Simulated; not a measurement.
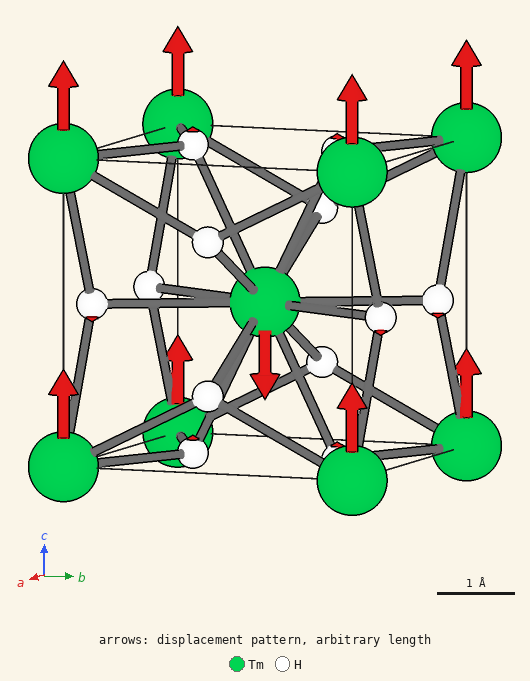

The lowest optical mode of a crystal of TmH₃ (a generated structure), space group Pm-3n (No. 223), at the zone centre. The red arrows give the relative displacements of the atoms. A ball-and-stick model of the cell of the calculation, seen slightly off an axis.

Computed with DFT PBE, scalar-relativistic, plane waves, PAW; 4f electrons in the core of a trivalent norm-conserving potential.

Input
```yaml
crystal:
  lattice:
    - [4.0382821291, 0.0, 0.0]
    - [0.0, 4.0382821291, 0.0]
    - [0.0, 0.0, 4.0382821291]
  atoms:
    - { symbol: Tm, position: [0.0, 0.0, 0.0] }
    - { symbol: Tm, position: [0.5, 0.5, 0.5] }
    - { symbol: H, position: [0.25, 0.0, 0.5] }
    - { symbol: H, position: [0.5, 0.75, 0.0] }
    - { symbol: H, position: [0.75, 0.0, 0.5] }
    - { symbol: H, position: [0.5, 0.25, 0.0] }
    - { symbol: H, position: [0.0, 0.5, 0.75] }
    - { symbol: H, position: [0.0, 0.5, 0.25] }
basis:
  ecutwfc: 690
kpoints:
  mp_grid: { grid: [10, 10, 10] }
hamiltonian:
  xc: pbe
  pseudopotentials:
    kind: paw
    paw: { Tm: "pseudopotentials/pbe/nc/lanthanide_3plus/Tm.nc.paw" }
scf:
  occupations: { method: fixed }
output:
  eigenvalues: true
phonons:
  method: dfpt
  dielectric: true
  rigid_motions: translations
  eigenvectors: true
  qmesh: [2, 2, 2]
  temperatures: { t_max: 1000, t_step: 100 }
  qpath:
    path:
      - [[0.0, 0.0, 0.0], [0.0, 0.5, 0.0], [0.5, 0.5, 0.0], [0.0, 0.0, 0.0], [0.5, 0.5, 0.5], [0.0, 0.5, 0.0]]
      - [[0.5, 0.5, 0.5], [0.5, 0.5, 0.0]]
    npoints: 8
```

Run as
```bash
dft run input.yaml --threads 1 --pin off --max-ram 2560MiB --backend cpu --events-out ev --progress --plain --runs-dir out
```

Frequencies are those without the non-analytic (LO–TO) term.

### Is this crystal at a minimum with respect to the drawn distortion?

Yes: this softest mode has a real frequency, and so have all others here. That speaks for this wave vector alone: the rest of the zone isn't judged here. This is the T₂u mode (triply degenerate; one member of the set is drawn) at 3.89 THz, the lowest optical level, silent by symmetry (neither infrared- nor Raman-active). All motion is along c; atoms of one kind move against one another, with no net shift of any sublattice; it stretches short H–Tm bonds (2.26 Å).

Timing: the PBE phonon run behind this needed 41 min (wall time) on one thread of Intel Xeon at 2.5 GHz (Skylake/Cascade Lake), with a peak memory of 1.8 GiB. The host was shared with other jobs. The program was a development build.
